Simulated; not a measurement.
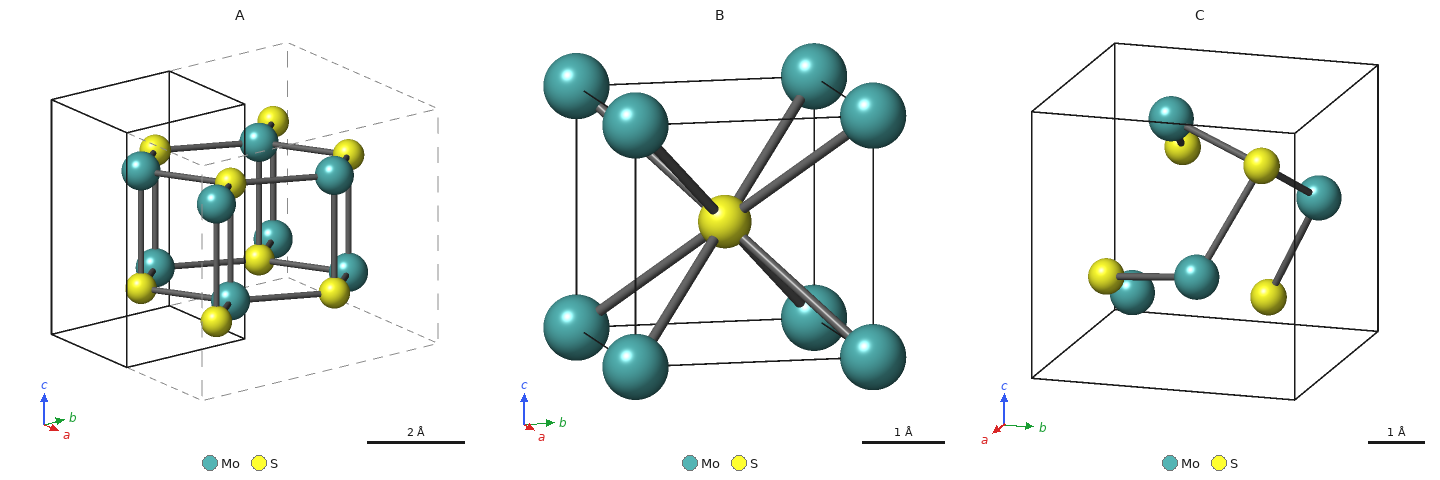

Three structures of MoS, each relaxed to rest (conventional cells in solid outline, small ones repeated, each panel with its own scale). Method: DFT PBE, scalar-relativistic, plane waves, PAW, without spin polarisation.

**Name the structure in each panel.**

A: 4 atoms a cell on a primitive hexagonal lattice, P6_3/mmc; B: caesium chloride (CsCl, B2) type, Pm-3m; C: 8 atoms a cell on a primitive cubic lattice, P2_13.

**Rank them by energy, lowest first.**

C, then B (+197 meV/atom) and A (+470 meV/atom), energies at zero smearing.

**Collect the results in a table.**

| panel | structure | E − E(lowest) (meV/atom) | volume (Å³/atom) | gap (eV) |
| --- | --- | --- | --- | --- |
| C | P2_13 | 0 | 15.3 | metal |
| B | Pm-3m | 197 | 13.6 | metal |
| A | P6_3/mmc | 470 | 17.7 | metal |

Some of these may be structure types tried for this composition rather than known phases, and the most stable form need not be among them. Gaps are taken on the k-mesh, the band path or extra points of each run.

Cost: 3 timed runs behind this (PBE cell relaxation; inputs of 2 to 8 atoms) took 25 to 56 s of wall time each, on one thread of Arm Neoverse V1 or Intel Xeon Platinum 8259CL (Skylake/Cascade Lake). The hosts were shared, so the times are rough. The program was a development build.
